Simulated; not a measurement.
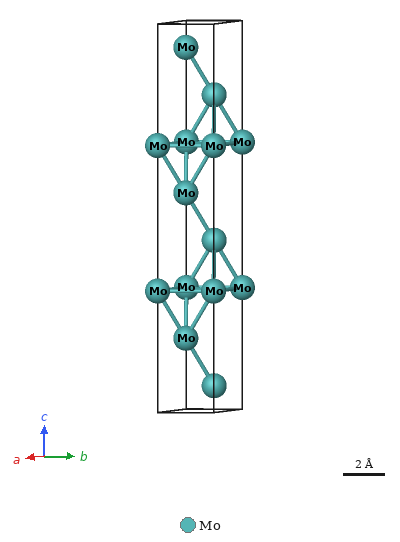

Figure 1. The structure (ball-and-stick view of the cell of the calculation, seen at an oblique angle). An atom can appear more than once, as a periodic image.

## Band-structure calculation of Mo

Mo (8 atoms in the cell), computed with DFT PBE, scalar-relativistic, plane waves, PAW, no spin polarisation.

The structure was made by a generator, so it may or may not be a known phase.

Output
```
scf.n_extra_bands = 20 over 56 filled bands (N_el = 112.0): the run solves 76 bands
Engine: dft, x86_64-unknown-linux-gnu
Pseudopotentials: kind: paw
Pseudopotential: Mo, paw, valence charge 14, recommended cutoff 420 eV (normal), Mo.paw
Functional definition: PBE
  parameter kappa = 0.804
  parameter beta = 0.06672455060314922
  exchange = pbe_x(kappa = kappa, mu = beta*pi^2/3)
  correlation = pbe_c(beta = beta)
Crystal: 8 atoms, lattice volume = 128.619 Å³
Basis set: ecut = 420 eV, 2549 PW (Γ), exchange–correlation on 40×40×270 points (8 copies of the dense FFT grid, shifted against one another)
Bands: 76, of which v1, the nominal top of the filled ones, is band 56 counted from 1 (55 counted from 0)
Symmetry: 12 space group operations
Space group: P-3m1 (ITA 164), of the structure as read, at distance tolerance 5.0e-5 Å
k-points: 74 of 648
Non-local potential: Mo, projectors of the file, l = 0: 3, l = 1: 2, l = 2: 2, l = 3: 1
PAW form: soft (Blöchl's): semilocal exchange-correlation on the pseudo side does not see the compensation charge
PAW one-centre angular grid: Mo, 590 points (default); XC on 64 Gauss nodes
Initial density: superposition of atomic densities (neutral atoms: chi_scale 0, normalization atom), corrected by the library's trained network
Initial wavefunctions: pseudopotential atomic-orbital guess
Functional: x = pbe(κ = 0.804, μ = 0.2195149727645171), c = pbe(β = 0.06672455060314922)
SCF iter   1: F=—  HF=-39644.807367 eV  |F-HF|=—  |Δ(HF+E_count)|=         —  Δρ=6.33e-3  dr2=1.28e0  ethr=1.77e-3  ⟨swp⟩=5.0  Hψ=18947  notcnv=0  defer=66
preconditioner: auto → Kerker (q_TF=auto, 2.666 Å⁻¹)  [metal: Δε(μ)=0.009 eV  Ē_g=4.891 eV  σ=0.100 eV  W_gap=0.05  n_scr=34 (ndim 8)  ℏωp=22.7 eV  f_vac=0.000  D(μ)=10.88/eV (n_scr^D=126)]
SCF iter   2: F=—  HF=-39644.798602 eV  |F-HF|=—  |Δ(HF+E_count)|=   8.76e-3  Δρ=3.43e-3  dr2=3.75e-1  ethr=1.15e-3  ⟨swp⟩=1.0  Hψ=6512  notcnv=0  defer=112
SCF iter   3: F=—  HF=-39644.794447 eV  |F-HF|=—  |Δ(HF+E_count)|=   4.16e-3  Δρ=4.39e-4  dr2=7.12e-4  ethr=3.34e-4  ⟨swp⟩=1.0  Hψ=4844  notcnv=0  defer=115
SCF iter   4: F=—  HF=-39644.794383 eV  |F-HF|=—  |Δ(HF+E_count)|=   6.41e-5  Δρ=9.17e-5  dr2=1.93e-5  ethr=6.36e-7  ⟨swp⟩=1.0  Hψ=4844  notcnv=0  defer=115
SCF iter   5: F=—  HF=-39644.794376 eV  |F-HF|=—  |Δ(HF+E_count)|=   6.21e-6  Δρ=2.56e-5  dr2=1.44e-6  ethr=1.72e-8  ⟨swp⟩=2.1  Hψ=7311  notcnv=0  defer=115
SCF iter   6: F=—  HF=-39644.794376 eV  |F-HF|=—  |Δ(HF+E_count)|=   1.96e-7  Δρ=5.71e-6  dr2=1.65e-7  ethr=1.29e-9  ⟨swp⟩=2.0  Hψ=8466  notcnv=0  defer=115
SCF iter   7: F=-39644.794376 eV  HF=-39644.794376 eV  |F-HF|=3.64e-10  |Δ(HF+E_count)|=   4.58e-9  Δρ=9.66e-7  dr2=9.73e-10  ethr=8.93e-11  ⟨swp⟩=7.1  Hψ=19098  notcnv=0
SCF 1 converged in 7 iterations: F = -39644.794376 eV  dr2 = 9.73e-10
  greatest PAW one-centre occupation: 0.998 electrons in one spin orbital (limit 2), on the Mo atom at site 7 (counted from 0), in its partial waves of l = 0
```

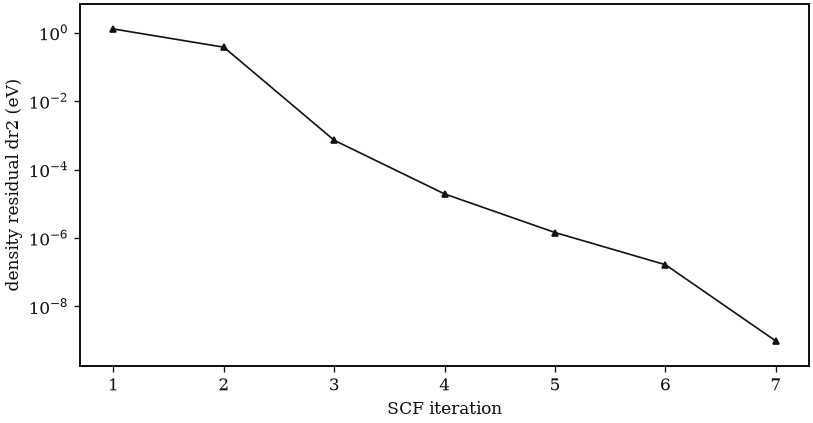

Figure 2. Convergence of the self-consistent field: density residual dr2 against the SCF iteration. The residual falls at every step.

```
NSCF: frozen V_eff on 129 k-points
NSCF: frozen V_eff on 144 k-points
SCF converged after 7 iterations
Free energy (F): -39644.794376 eV
Harris-Foulkes:  -39644.794376 eV  (|F-HF|=3.64e-10)
Internal energy: -39644.740600 eV  (E = F + TS)
E sigma→0 (E₀):  -39644.767488 eV
Entropy (-TS):   -0.053776 eV (-6.722 meV/atom)
Fermi energy:    20.088139 eV
--- Per-component energies (eV) ---
  E_band       = -498.814597
  E_kinetic    = 3526.084143
  E_local      = -6469.411619  (includes V_loc(G=0)·N_el)
  E_nonlocal   = 1145.373072
  E_hartree    = 2140.599149
  E_xc         = -1465.965826
  E_vxc        = -1829.481665  (∫ρ·V_xc dr)
  E_paw        = -25610.777474  (= ΣΔE_a)
  E_vpaw       = -1152.575751  (= ΣTr[D̂ρ^β])
  E_aug_tail   = 0.000324  (compensation charges beyond the density's cutoff)
  E_ewald      = -12910.642369
  E_smearing   = -0.053776  (= −TS)
  E_closure    = 0.000000  (closes the sum)
  Σ components = -39644.794376   (vs F -39644.794376, Δ=0.00e0)
--- Forces (eV/Å), atoms counted from 1 ---
  atom   1  Mo    -0.00000000     0.00000000     0.00012896
  atom   2  Mo     0.00000000    -0.00000000     0.00036489
  atom   3  Mo    -0.00000000     0.00000000     0.00011585
  atom   4  Mo    -0.00000000    -0.00000000    -0.00011585
  atom   5  Mo     0.00000000     0.00000000    -0.00036489
  atom   6  Mo    -0.00000000    -0.00000000    -0.00012896
  atom   7  Mo     0.00000000    -0.00000000    -0.00022238
  atom   8  Mo     0.00000000     0.00000000     0.00022238
  max |Σ_I F_I| component: 2.89e-19 eV/Å
--- Stress (GPa, compression-positive) ---
        0.002487       0.000000       0.000000
        0.000000       0.002487      -0.000000
        0.000000      -0.000000       0.023797
  P = ⅓ Tr σ = 0.0096 GPa (0.096 kbar)
--- Band table (eV; the first three rows and the last of 74) ---
  k-point 0: bands = ["-40.7304", "-40.6958", "-40.6906", "-40.6400", "-40.6322", "-40.5837", "-40.5621", "-40.5408", "-15.2955", "-15.1405", "-15.1401", "-14.7569", "-14.7561", "-14.3715", "-14.3418", "-14.1823", "-14.1207", "-14.1207", "-14.0872", "-14.0872", "-14.0860", "-14.0860", "-14.0530", "-14.0530", "-14.0436", "-14.0436", "-14.0126", "-14.0126", "-13.9933", "-13.9933", "-13.9792", "-13.9792", "13.3035", "13.8573", "13.8619", "15.0299", "15.0300", "15.4313", "15.4673", "15.4697", "18.3330", "18.3505", "18.3932", "18.4395", "18.6507", "19.3252", "19.3252", "19.3892", "19.3892", "19.4484", "19.4484", "19.6133", "19.6133", "19.6289", "19.6289", "19.6682", "19.6682", "19.6919", "19.7315", "19.7315", "19.7404", "19.8460", "19.8460", "20.9236", "21.7275", "21.7275", "22.0248", "22.0248", "22.0392", "22.0392", "22.4727", "22.4727", "22.4833", "22.4833", "23.2189", "23.2189"]
  k-point 1: bands = ["-40.7296", "-40.7048", "-40.6691", "-40.6659", "-40.6110", "-40.5962", "-40.5566", "-40.5424", "-15.2590", "-15.2516", "-14.9666", "-14.9654", "-14.5488", "-14.5363", "-14.2430", "-14.2140", "-14.1205", "-14.1205", "-14.0933", "-14.0933", "-14.0735", "-14.0735", "-14.0662", "-14.0662", "-14.0328", "-14.0328", "-14.0185", "-14.0185", "-13.9908", "-13.9908", "-13.9799", "-13.9799", "13.4448", "13.4530", "14.4475", "14.4475", "15.3776", "15.3782", "15.4450", "15.4557", "18.2524", "18.2802", "18.5510", "18.6050", "18.8520", "18.8624", "19.3227", "19.3227", "19.3786", "19.3786", "19.5102", "19.5102", "19.5264", "19.5264", "19.6332", "19.6332", "19.7113", "19.7113", "19.7332", "19.7332", "19.8347", "19.8347", "20.5320", "20.5862", "21.7345", "21.7345", "22.0215", "22.0215", "22.1254", "22.1254", "22.1872", "22.1872", "22.8539", "22.8539", "22.9458", "22.9458"]
  k-point 2: bands = ["-40.7239", "-40.6894", "-40.6843", "-40.6345", "-40.6266", "-40.5788", "-40.5574", "-40.5364", "-15.2829", "-15.1313", "-15.1306", "-14.7553", "-14.7544", "-14.3754", "-14.3468", "-14.1848", "-14.1572", "-14.1307", "-14.1280", "-14.1153", "-14.1017", "-14.0932", "-14.0892", "-14.0714", "-14.0682", "-14.0482", "-14.0460", "-14.0264", "-14.0226", "-14.0161", "-13.9990", "-13.9860", "13.4205", "13.9684", "13.9733", "15.1415", "15.1448", "15.5451", "15.5829", "15.5886", "18.2606", "18.2748", "18.3737", "18.4459", "18.6958", "19.1764", "19.2158", "19.3487", "19.4257", "19.4527", "19.4881", "19.5259", "19.5369", "19.5483", "19.6000", "19.6260", "19.6921", "19.6928", "19.7261", "19.7671", "19.8288", "19.8322", "19.9440", "20.6296", "21.5596", "21.5990", "21.8156", "21.8901", "22.1302", "22.1574", "22.2203", "22.2735", "22.7132", "22.7728", "23.1407", "23.3752"]
  k-point 73: bands = ["-40.4584", "-40.4584", "-40.4135", "-40.4135", "-40.4135", "-40.4135", "-40.4083", "-40.4083", "-15.0408", "-15.0408", "-15.0261", "-15.0145", "-14.9815", "-14.9815", "-14.9699", "-14.9699", "-14.9329", "-14.9095", "-14.8508", "-14.8508", "-14.8200", "-14.8200", "-14.8117", "-14.7971", "-14.4960", "-14.4960", "-14.4315", "-14.4315", "-14.4305", "-14.4159", "-14.4071", "-14.4071", "16.5596", "16.7648", "16.7648", "16.8214", "17.0097", "17.0097", "17.2852", "17.3322", "17.3322", "17.5271", "17.7513", "17.7513", "17.7942", "17.7942", "17.8501", "17.9610", "18.8494", "18.8494", "18.8612", "18.8612", "18.8635", "19.0233", "19.0585", "19.0585", "20.3837", "20.7479", "20.9462", "20.9462", "21.0095", "21.0469", "21.0469", "21.7844", "23.0512", "23.0512", "23.1531", "23.1531", "23.2795", "23.4825", "23.6020", "23.6020", "28.6032", "28.6032", "28.6193", "28.6193"]
--- Löwdin populations: 8 sites ---
  site symbol       q [e]
     0     Mo     13.9299
     1     Mo     13.9312
     2     Mo     13.9360
     3     Mo     13.9360
     4     Mo     13.9312
     5     Mo     13.9299
     6     Mo     13.9363
     7     Mo     13.9363
  spilling = 0.004760 (of n_electrons = 112.000000)
--- Bader charges: 8 sites ---
  site symbol  charge [e]  shift [e]
     0     Mo      0.0013     0.0000
     1     Mo     -0.0050     0.0000
     2     Mo      0.0059     0.0000
     3     Mo      0.0059     0.0000
     4     Mo     -0.0050     0.0000
     5     Mo      0.0013     0.0000
     6     Mo     -0.0021     0.0000
     7     Mo     -0.0021     0.0000
  estimated error of the sums over rays = 1.9e-4 e
```

File bader_charges.tsv
```
# site	symbol	x_ang	y_ang	z_ang	partial_charge_e	electrons	volume_ang3	relative_density_drop	shared_charge_e	partial_wave_shift_e
# quadrature_error_electrons = 1.9e-4
0	Mo	0.0000	0.0000	13.2611	0.00128	41.99872	16.02	-	0.00128	0.00000
1	Mo	0.0000	1.6017	15.6626	-0.00504	42.00504	16.07	-	-0.00504	0.00000
2	Mo	1.3871	0.8009	18.0788	0.00591	41.99409	16.15	-	0.00591	0.00000
3	Mo	0.0000	1.6017	1.2177	0.00589	41.99411	16.15	-	0.00589	0.00000
4	Mo	1.3871	0.8009	3.6339	-0.00504	42.00504	16.07	-	-0.00504	0.00000
5	Mo	0.0000	0.0000	6.0354	0.00128	41.99872	16.02	-	0.00128	0.00000
6	Mo	0.0000	1.6017	8.4433	-0.00214	42.00214	16.06	-	-0.00214	0.00000
7	Mo	1.3871	0.8009	10.8531	-0.00214	42.00214	16.06	-	-0.00214	0.00000
```

File populations.tsv
```
# site	symbol	l	j	q
# orbitals = lowdin
# n_electrons = 112.000000
# spilling = 0.004760
0	Mo	0_4S	-	1.946580
0	Mo	0_5S	-	0.735119
0	Mo	1_4P	-	5.984136
0	Mo	2_4D	-	5.264098
1	Mo	0_4S	-	1.946729
1	Mo	0_5S	-	0.731805
1	Mo	1_4P	-	5.984214
1	Mo	2_4D	-	5.268418
2	Mo	0_4S	-	1.947379
2	Mo	0_5S	-	0.739038
2	Mo	1_4P	-	5.984062
2	Mo	2_4D	-	5.265543
3	Mo	0_4S	-	1.947379
3	Mo	0_5S	-	0.739038
3	Mo	1_4P	-	5.984062
3	Mo	2_4D	-	5.265543
4	Mo	0_4S	-	1.946729
4	Mo	0_5S	-	0.731805
4	Mo	1_4P	-	5.984214
4	Mo	2_4D	-	5.268418
5	Mo	0_4S	-	1.946580
5	Mo	0_5S	-	0.735119
5	Mo	1_4P	-	5.984136
5	Mo	2_4D	-	5.264098
6	Mo	0_4S	-	1.946715
6	Mo	0_5S	-	0.738162
6	Mo	1_4P	-	5.984065
6	Mo	2_4D	-	5.267386
7	Mo	0_4S	-	1.946715
7	Mo	0_5S	-	0.738162
7	Mo	1_4P	-	5.984065
7	Mo	2_4D	-	5.267386
```

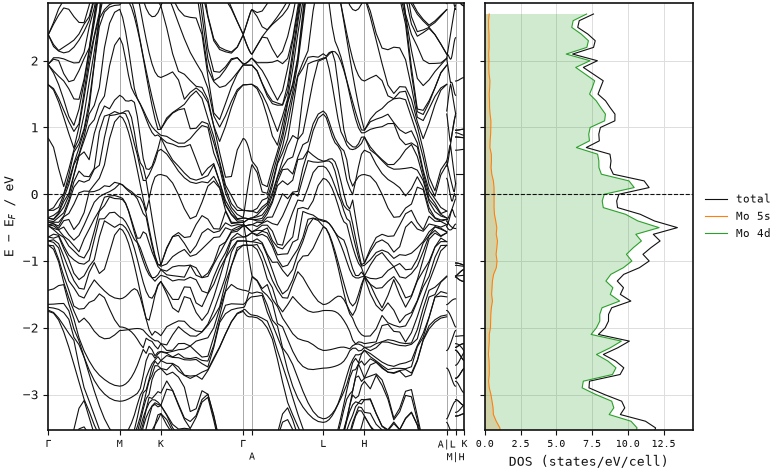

Figure 3. Band structure along Γ–M–K–Γ–A–L–H–A|L–M|H–K and density of states (projected on Löwdin-orthogonalised atomic shells), with energies from the Fermi level. Bands cross the Fermi level: a metal at this level of theory.

The run was set up as follows.

The input
```yaml
crystal:
  lattice:
    - [2.774270516, 0.0, 0.0]
    - [-1.387135258, 2.4025887438, 0.0]
    - [0.0, 0.0, 19.2964654803]
  atoms:
    - { symbol: Mo, position: [0.0, 0.0, 0.6872288526] }
    - { symbol: Mo, position: [0.3333333333, 0.6666666667, 0.8116798542] }
    - { symbol: Mo, position: [0.6666666667, 0.3333333333, 0.936895073] }
    - { symbol: Mo, position: [0.3333333333, 0.6666666667, 0.063104927] }
    - { symbol: Mo, position: [0.6666666667, 0.3333333333, 0.1883201458] }
    - { symbol: Mo, position: [0.0, 0.0, 0.3127711474] }
    - { symbol: Mo, position: [0.3333333333, 0.6666666667, 0.4375590985] }
    - { symbol: Mo, position: [0.6666666667, 0.3333333333, 0.5624409015] }
basis:
  ecutwfc: 420
kpoints:
  mp_grid: { grid: [18, 18, 2] }
  band_path:
    path:
      - [[0.0, 0.0, 0.0], [0.5, 0.0, 0.0], [0.33333333, 0.33333333, 0.0], [0.0, 0.0, 0.0], [0.0, 0.0, 0.5], [0.5, 0.0, 0.5], [0.33333333, 0.33333333, 0.5], [0.0, 0.0, 0.5]]
      - [[0.5, 0.0, 0.5], [0.5, 0.0, 0.0]]
      - [[0.33333333, 0.33333333, 0.5], [0.33333333, 0.33333333, 0.0]]
    npoints: 14
hamiltonian:
  xc: pbe
scf:
  occupations: { method: gaussian, width: 0.1 }
  n_extra_bands: 20
output:
  forces: true
  stress: true
  eigenvalues: true
  populations: true
  dos: { projected: true, de: 0.02, nscf_kmesh: { grid: [22, 22, 3] } }
  bader: true
```

Run as:
```bash
dft run input.yaml --threads 4 --pin off --max-ram 8192MiB --backend cpu --events-out ev --progress --plain --runs-dir out
```

Summary

| quantity | value |
| --- | --- |
| outcome | converged |
| space group (tolerance 0.01 Å) | P-3m1 (164) |
| electrons treated | 112 |
| free energy | −39644.7944 eV |
| Fermi energy | 20.088 eV |
| gap on the k-point mesh | none (metallic) |
| pressure | 0.01 GPa |
| largest force (length of the vector) | under 0.001 eV/Å |
| hardware | 4 threads of Intel Xeon @ 2.50GHz (Skylake/Cascade Lake), 189 GiB of memory available, shared host |
| wall time | 71 s (CPU time 4.6 min) |
| peak memory | 1.2 GiB |
